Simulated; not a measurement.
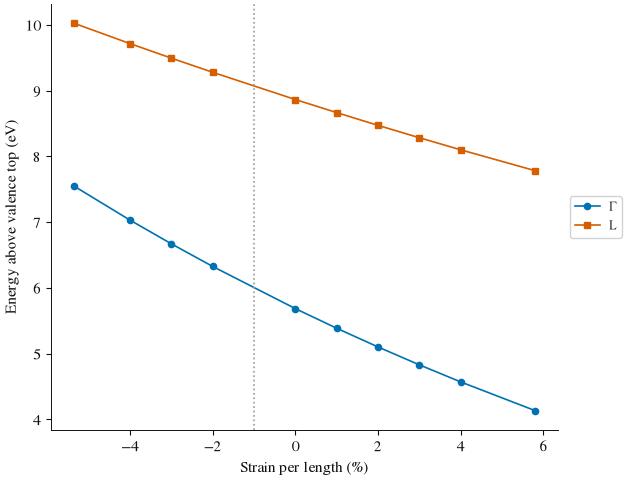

Lowest conduction level at each named k point, counted from the valence-band top at Γ. The names follow the standardised cell of this lattice; in reduced coordinates of the cell that was run, L is (0.5, 0.5, 0.5). One run is left out (dotted line).

System: rocksalt MgO, space group Fm-3m, 2 atoms in the primitive cell, relaxed with r2SCAN; unstrained, cubic a = 4.204 Å. All lengths are scaled by the strain listed; symmetry fixes the atoms. Points keep the names and reduced coordinates of the unstrained primitive cell. Computed with an electronic-structure code: r2SCAN, built-in PAW set, no spin polarisation, no spin-orbit coupling, 10×10×10 k mesh, 500 eV cutoff.

```
 strain  Γ (eV)  L (eV)
−5.36 %    7.55   10.02
   −4 %    7.03    9.71
   −3 %    6.67    9.49
   −2 %    6.33    9.28
    0 %    5.68    8.86
   +1 %    5.39    8.67
   +2 %    5.10    8.47
   +3 %    4.83    8.28
   +4 %    4.57    8.10
 +5.8 %    4.13    7.78
```

### What does the missing run, at −1 %, give?

Fits through the other points give 6.00 eV at Γ and 9.07 eV at L (parabolas). The run itself gives 6.00 and 9.07 eV, within 0.01 eV of the estimates.

### Which of these conduction levels is lowest, and does that change?

The lowest is the one at Γ, over the whole range, so among these points the gap stays direct.

The PAW data sets were made with another functional. LDA, GGA and most meta-GGA functionals understate gaps. X is left out: the lowest level there has a kink along the series, as when two levels cross.

Timing: 11 timed runs behind this (r2SCAN single point; inputs of 2 atoms) needed 0.58 to 1.3 s of wall time each (median 0.97 s), on 2 to 4 threads of AMD EPYC 7R13 (Zen 3) or Intel Xeon Platinum 8488C (Sapphire Rapids), where recorded. Launch command of the longest: `dft run input.yaml --threads 2 --pin off --max-ram 20275MiB --backend cpu --events-out ev --progress --plain --runs-dir out`. Some hosts were shared with other jobs. The program was a development build.
